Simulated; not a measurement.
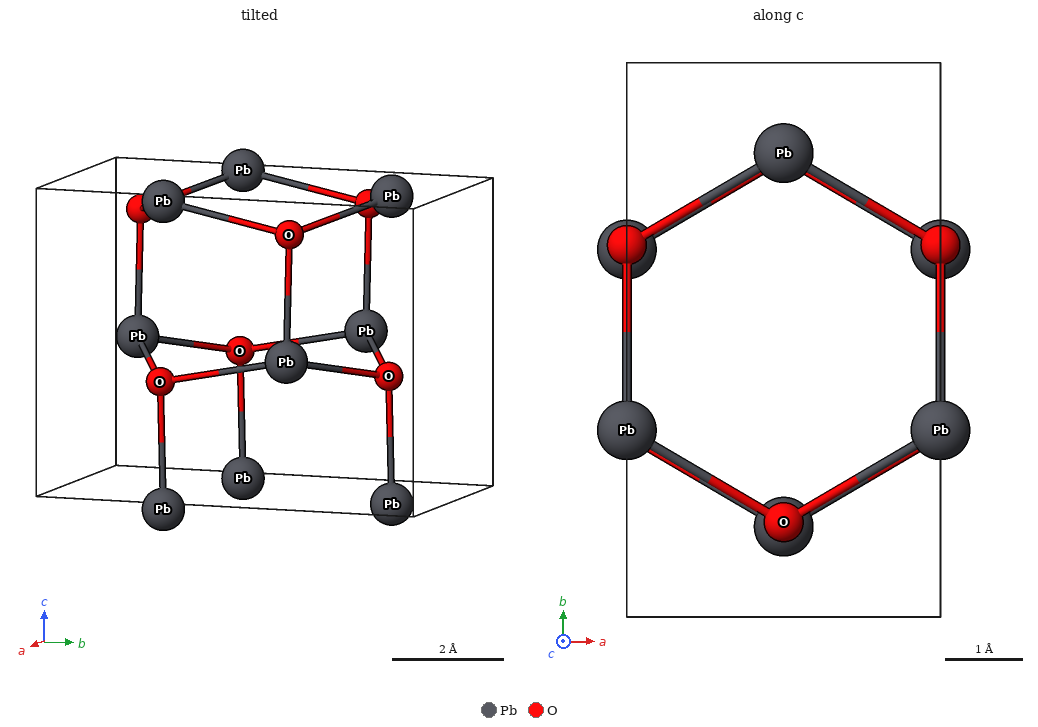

An orthographic ball-and-stick view of the structure, slightly off an axis and along the c axis. The edges of the conventional unit cell are marked.

PbO, space group Cmc2_1 (No. 36), a = 4.113 Å, b = 7.269 Å, c = 5.622 Å, α = 90.00°, β = 90.00°, γ = 90.00°. It goes back to a structure type filled with these elements by a generator (whether the compound takes this form wasn't checked). The cell was then strained or its atoms displaced on purpose. An electronic-structure calculation with the program was run on it.

This one geometry was computed with an electronic-structure code (DFT, plane waves, PAW) at three levels of theory: PBE, r2SCAN and HSE06. It was relaxed with r2SCAN and then strained.

**Which level gives the highest pressure at this volume, and what does that say about its equilibrium volume?**

Highest: PBE (4.0 GPa), which points to the largest equilibrium volume. Lowest, with the smallest volume: r2SCAN (1.5 GPa) and HSE06 (1.7 GPa). Levels within 0.5 GPa of each other can't be told apart.

**How does the band gap change with the level of theory?**

PBE: a gap of 1.69 eV, indirect; r2SCAN: a gap of 1.85 eV, indirect; HSE06: a gap of 2.30 eV, indirect.

**Collect the results in a table.**

| level | cutoff (eV) | k-mesh of the run's cell | gap (eV) | pressure (GPa) |
| --- | --- | --- | --- | --- |
| PBE | 420 | 12×12×4 | 1.69 | 4.0 |
| r2SCAN | 500 | 12×12×4 | 1.85 | 1.5 |
| HSE06 | 420 | 6×6×4 | 2.30 | 1.7 |

Gaps are taken on the k-mesh, the band path or extra points of each run.

Wall-clock times with 4 atoms in the input: PBE single point, 25 s; r2SCAN single point, 74 s; HSE06 single point, 8.5 min. They ran on 2 threads (processor not recorded). Launch command: `dft run input.yaml --threads 2 --pin off --max-ram 2211MiB --backend cpu --events-out ev --progress --plain --runs-dir out`. Each time covers all that its run computed. The program was a development build.
